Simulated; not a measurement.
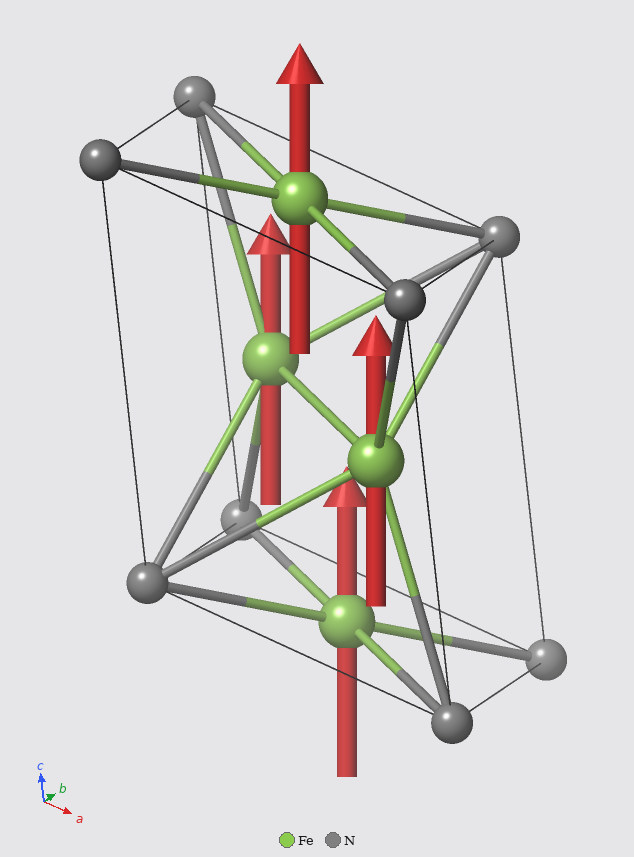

The crystal in a ball-and-stick representation, seen slightly off an axis. The cell (the run's own, in a reduced setting) is outlined; an atom on or near a face, edge or corner is repeated at each equivalent position. Arrows are the site magnetic moments above 0.25 μB (those induced on non-metal atoms are left out); longer means larger, and red and blue are up and down (without spin-orbit coupling the axis itself is arbitrary).

This is the state reached for Fe3N. The numbers come from DFT PBE, scalar-relativistic, plane waves, PAW, using wavefunction cutoff 420 eV, k-points about 0.14 Å⁻¹ apart, Gaussian smearing of 0.1 eV, collinear spins.

Question: Characterise the magnetic order.

Answer: Ferromagnetic (within this cell). Site moments: 3 Fe +2.2 to +2.6 μB. The net spin moment of the whole cell is 7.3 μB.

Its origin is a textbook structure type filled with these elements (whether it is the usual form wasn't checked). It is drawn as it came out of a relaxation with DFT PBE, scalar-relativistic, plane waves, PAW.

Timing: the PBE cell relaxation behind this (4 atoms in its input) took 6.9 min of wall time on one thread of AMD EPYC 7B13 (Zen 3), with a peak memory of 1.5 GiB. Launch command: `dft run input.yaml --threads 1 --pin off --max-ram 2560MiB --backend cpu --events-out ev --progress --plain --runs-dir out`. The host was shared, and the program was a development build.
